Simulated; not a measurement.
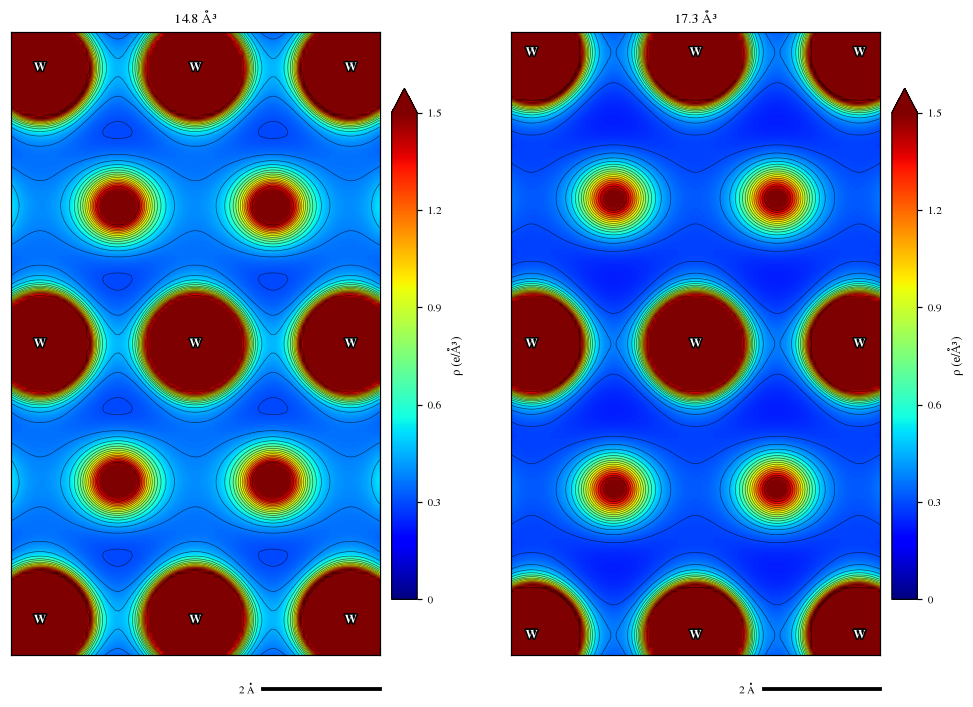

W. The valence electron density of cells scaled evenly to different volumes (given per atom above each panel), on the (100) plane of each (indices in the axes of the cell below), at one length scale and on one colour scale.

A generated structure, not necessarily the stable one.

Computed with an electronic-structure code, DFT, PBEsol, plane waves (420 eV) with PAW, scalar-relativistic.

The largest cell:

```yaml
crystal:
  lattice:
    - [2.82440, 0.00000, 0.00000]
    - [-1.41220, 2.44600, 0.00000]
    - [0.00000, 0.00000, 5.01942]
  atoms:
    - { symbol: W, position: [0.33333, 0.66667, 0.25000] }
    - { symbol: W, position: [0.66667, 0.33333, 0.75000] }
```

| volume (Å³/atom) | W–W contact in the plane (Å) | ρ at its midpoint (e/Å³) | pressure (GPa) | 
| --- | --- | --- | --- |
| 14.77 | 2.677 | 0.460 | 29.2 | 
| 15.41 | 2.716 | ? | ? | 
| 17.34 | 2.824 | 0.373 | −19.7 | 

**Estimate the missing row, and compare with the calculation.**

Over the known rows ln ρ falls by 1.43 per Å of W–W distance (the line through the two), which gives 0.435 e/Å³ at 2.716 Å; the calculation gives 0.435 e/Å³. For the pressure, a straight line in volume between the neighbouring rows gives 17.0 GPa; the calculation gives 13.1, lower because pressure rises ever faster on compression.

Run times: 3 timed runs behind this (PBEsol equation of state; inputs of 2 atoms) took 1.9 to 2.3 s of wall time each, on 2 threads of Arm Neoverse V1. The hosts were shared with other jobs. The program was a development build.
